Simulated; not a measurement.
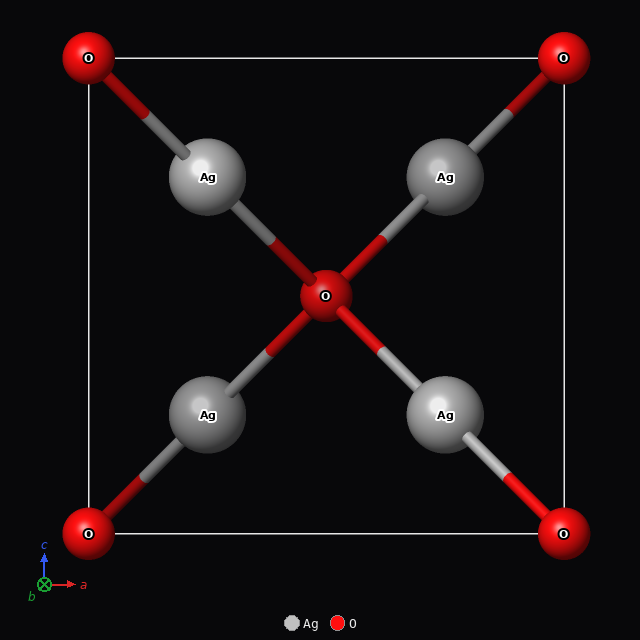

View along the b axis, drawn as a ball-and-stick model. The parallelepiped is the conventional unit cell.

The cell is given by a = 4.81 Å, b = 4.81 Å, c = 4.81 Å, α = 90.00°, β = 90.00°, γ = 90.00°.

The composition is Ag2O.

What is the coordination of O?

Four Ag in a tetrahedral arrangement at about 2.1 Å.

What does the coordination shell of Ag look like?

Two O in a linear arrangement at about 2.1 Å.

What kind of network do the bonds form?

The bonds build a three-dimensional framework.

The cell started as a structure based on an entry of the Crystallography Open Database. The picture shows the end point of a geometry optimisation with DFT PBE, scalar-relativistic, plane waves, PAW.

The PBE cell relaxation behind this (6 atoms in its input) took 51 s (wall time) on one thread of Arm Neoverse V1, with a peak memory of 0.45 GiB. The host was shared, and the program was a development build.
